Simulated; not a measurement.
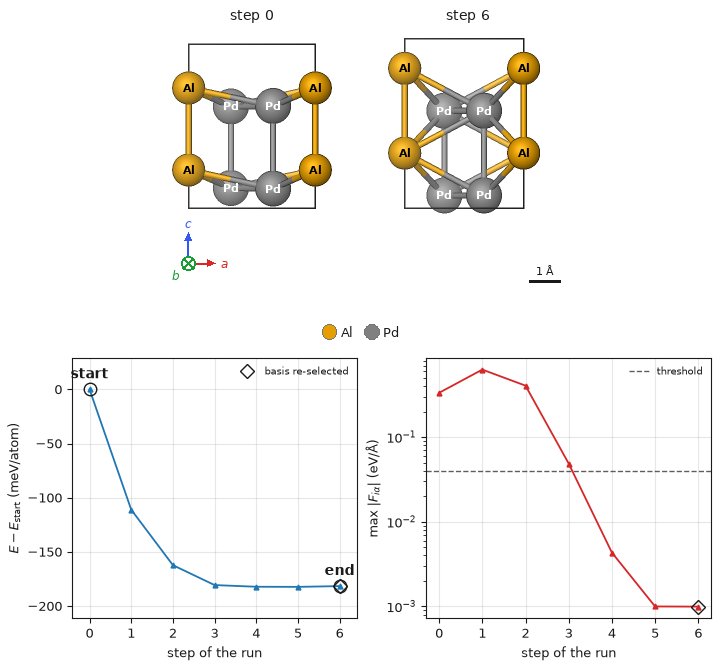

First and last geometry of a relaxation of solid AlPd2 (a generated structure, set up in P6_3mc) (coarse preliminary run), with the history of the run. Style: ball-and-stick. Shown: the cell of the calculation, along the b axis.

Method: DFT PBE, scalar-relativistic, plane waves, PAW. (plane-wave cutoff 420 eV; k-point mesh 6 × 6 × 4; occupations gaussian; smearing width 0.1 eV; no spin polarisation; cell and atoms relaxed; force threshold 0.04 eV/Å; at most 70 steps)

Question: What do the curves and the structures tell?

Answer: It converged. The largest moves relative to the cell, 0.51 Å, are those of Al atoms. Largest moves by element: Al 0.51 Å, Pd 0.26 Å. Cell: a = b 4.721 → 4.438 Å (−6.0 %), c 5.299 → 5.474 Å (+3.3 %). Volume −8.7 %. Some distances before and after: Al–Pd 3.422 → 2.905 Å, Pd–Pd 2.726 → 2.562 Å, Al–Pd 2.791 → 2.905 Å, Pd–Pd 2.632 → 2.737 Å. Within 0.06 Å the space group is P6mm at the start and P6/mmm at the end; at a tighter tolerance it can be lower. The energy falls by 182 meV per atom in 5 accepted moves (6 points after the start). Largest force component: 0.33 eV/Å at the start, 0.00099 eV/Å at the end. Pressure: −5.96 GPa at the start and 0.02 GPa at the end. At 1 point the geometry stayed and the basis and grid were re-selected for the new cell (energy shift of 0.7 meV per atom at most each time). Cost: 66 s on 1 thread of Arm Neoverse V2, with other jobs on the host, peak memory 0.35 GiB.
